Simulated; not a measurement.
System: BP, space group F-43m (No. 216), 2 atoms in the cell, zincblende type.

```xyz
2
Lattice="0.0000 2.2683 2.2683 2.2683 0.0000 2.2683 2.2683 2.2683 0.0000" Properties=species:S:1:pos:R:3 pbc="T T T"
B     0.0000    0.0000    0.0000
P     1.1342    1.1342    1.1342
```

Computed with an electronic-structure code: DFT, PBEsol, plane waves, PAW, no spin polarisation, 6×6×6 k mesh.

What will the density of states look like?

There is a gap; over the k points computed it is 1.22 eV (indirect; the smallest direct gap is 3.36 eV). The upper group of valence states starts about 9.1 eV under the valence-band top, with a gap beneath it; it holds about 6 electrons a cell.

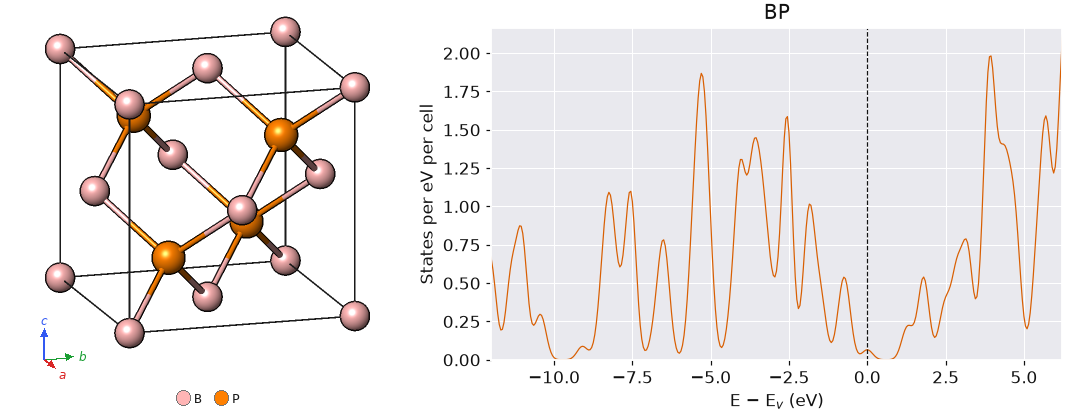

Density of states, beside the structure. Energies are counted from the top of the valence band. The curve is built from the levels of the k mesh with Gaussians 0.4 eV wide, which also blur the band edges.

Cost: the PBEsol single point behind this (2 atoms in its input) took 1.2 s (wall time) on 4 threads (processor not recorded). The command was `dft run input.yaml --threads 4 --pin off --max-ram 3686MiB --backend cpu --events-out ev --progress --plain --runs-dir out`. The program was a development build.
